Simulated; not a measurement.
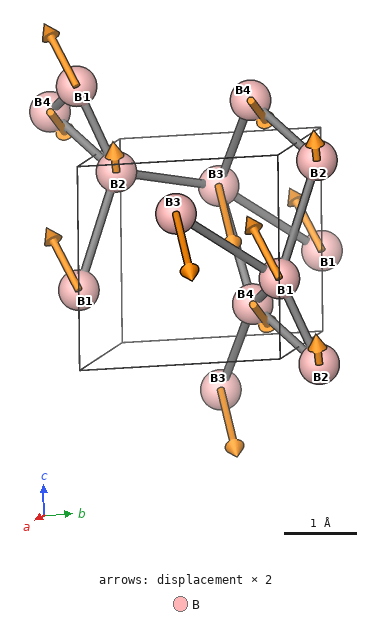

This is a relaxation of crystalline B (built on the random type) (coarse preliminary run). The starting structure is drawn; orange arrows show the displacements (the part carried along by the change of the cell is left out), 2 times their true length.

Style: ball-and-stick. Shown: the cell of the calculation, slightly off an axis.

Case: random cell without symmetry.

Theory: DFT PBE, scalar-relativistic, plane waves, PAW.

Input
```yaml
crystal:
  lattice:
    - [3.2255776143, 0.0, 0.0]
    - [0.6450396143, 3.0068677493, 0.0]
    - [0.1719104965, 0.3018658311, 2.893318142]
  atoms:
    - { symbol: B, position: [0.6772983166, 0.931649597, 0.3538882281] }
    - { symbol: B, position: [0.5982731766, 0.1085652957, 0.9133949006] }
    - { symbol: B, position: [0.0792751269, 0.5059655214, 0.7507551366] }
    - { symbol: B, position: [0.4058014892, 0.7397324008, 0.2025179752] }
basis:
  ecutwfc: 420
kpoints:
  mp_grid: { grid: [6, 6, 6] }
hamiltonian:
  xc: pbe
scf:
  occupations: { method: gaussian, width: 0.1 }
  lower_state_search: "off"
output:
  forces: true
  stress: true
  eigenvalues: true
relax:
  adjacent_minimum: "off"
  f_tol: 0.04
  max_steps: 70
  cell: { stress_tol: 0.4 }
```

Describe the change and its energy.

Answer. After 14 accepted moves (17 points after the start) the energy has fallen by 7.331 eV per cell of the calculation. Largest force component: 16 eV/Å at the start, 0.003 eV/Å at the end. The pressure goes from 57.78 to 0.04 GPa. The line search rejected the trial step at point 10 of the run, counted from 0. The SCF was repeated twice at an unchanged geometry on a basis and grid sized afresh for the cell, which shifted the energy by 32.6 meV per cell of the calculation at most. The atom that moves furthest relative to the cell is B3 (0.73 Å roughly along [3 1 −2]). The drawn cell changes as follows: a 3.226 → 3.089 Å (−4.2 %), b 3.075 → 3.227 Å (+4.9 %), c 2.914 → 3.171 Å (+8.8 %), α 83.5° → 90.0°, β 86.6° → 89.4°, γ 77.9° → 58.5°; the volume changes by −3.9 %. Near-neighbour distances that change, for instance: B2–B4 2.754 → 1.737 Å, B2–B3 2.168 → 3.161 Å, B1–B3 2.688 → 1.923 Å, B1–B3 (another image) 2.636 → 1.923 Å. Among the angles between lasting bonds that change: B2–B3–B4 86.4° → 145.1°, B2–B1–B3 144.5° → 103.5°, B1–B4–B3 107.7° → 66.9°. The space group (tolerance 0.01 Å) goes from P1 (No. 1) to C2/c (No. 15).

The PBE cell relaxation behind this (4 atoms in its input) took 89 s of wall time on one thread (processor not recorded). The program was a development build.
